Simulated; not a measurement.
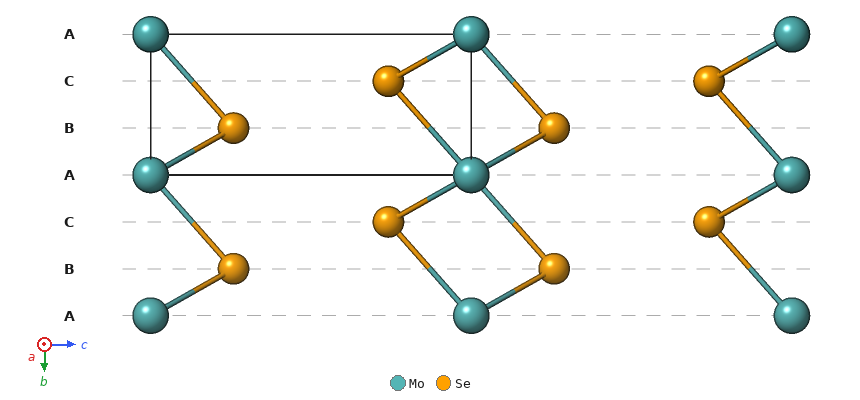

Projection along an edge of the hexagonal mesh, stacking direction c to the right. The dashed lines mark the three columns A (0, 0), B (1/3, 2/3) and C (2/3, 1/3). The sequence starts with the first layer at or above the cell's origin.

The compound is MoSe₂ (space group P-3m1, No. 164), taken as the input geometry of an electronic-structure calculation (not necessarily at equilibrium); the starting structure was generated, so it need not be a known form of this composition.

### List the layers of one repeat.

Mo(A) – Se(B) – Se(C) (three layers in 6.52 Å).

### How are the Se layers alone stacked?

Se layers alone: BC, the hexagonal close-packed type.

### Which positions between or in the Se layers do the other atoms fill?

Mo: one octahedral site (per hexagonal cell). One of the two gaps between Se layers is empty, 3.15 Å wide.

### What short polytype symbol fits?

Polytype symbol 1T, the symbol of a layered MX2 polytype (number of slabs in the repeat and lattice).

Time and hardware: the HSE06 single point behind this (3 atoms in its input) needed 25 s (wall time) on 4 threads of Arm Neoverse N1, with a peak memory of 1.2 GiB. The host was shared with other jobs. The program was a development build.
